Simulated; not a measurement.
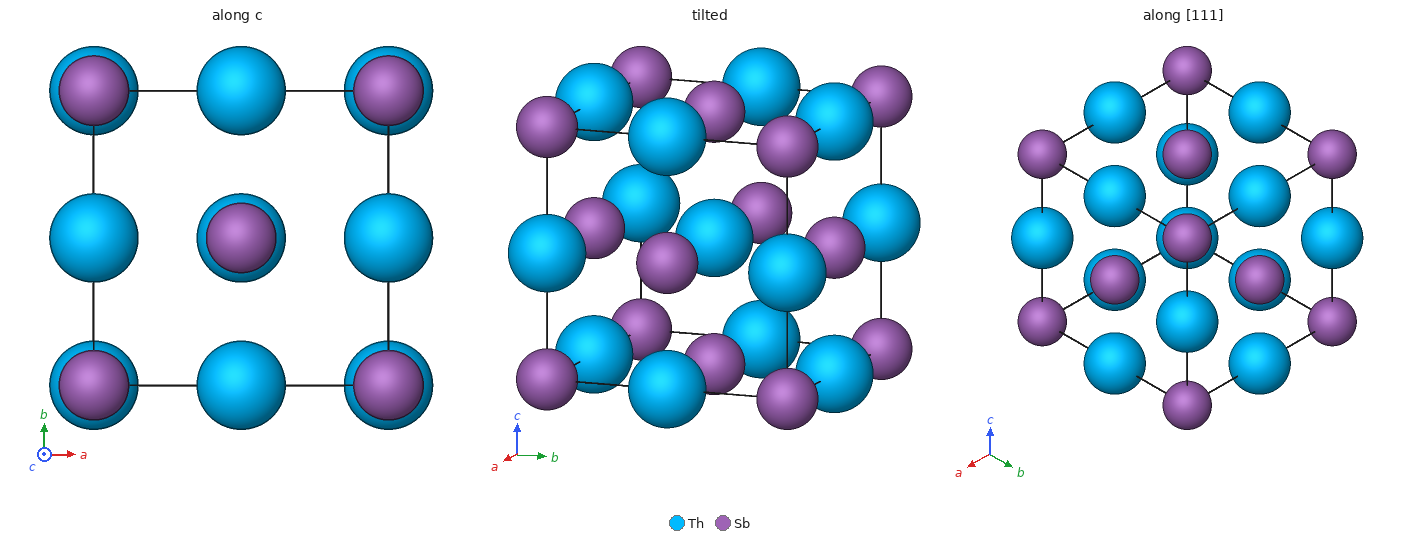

Figure: spheres-only view along the c axis, slightly off an axis and along [111]. The box is the conventional unit cell; atoms on or close to its faces, edges and corners are drawn wherever they repeat. Cell: a = 6.371 Å, b = 6.371 Å, c = 6.371 Å, α = 90.00°, β = 90.00°, γ = 90.00°.

Characterise what is shown.

Chemical formula ThSb. Space group: Fm-3m (No. 225). Lattice: face-centred cubic. This arrangement goes by the name rock salt (NaCl type). In the cell are 4 Th, 4 Sb, which makes 4 formula units. Th is coordinated by six Sb in an octahedral arrangement at about 3.2 Å. The neighbours of Sb are six Th in an octahedral arrangement at about 3.2 Å.

The structure was taken from a structure type known for this compound. The cell was then set to another volume. The program was used for an electronic-structure calculation on it.

Cost: the PBE single point behind this (2 atoms in its input) needed 0.33 s of wall time on 8 threads of Arm Neoverse V2. The host was shared with other jobs. The program was a development build.
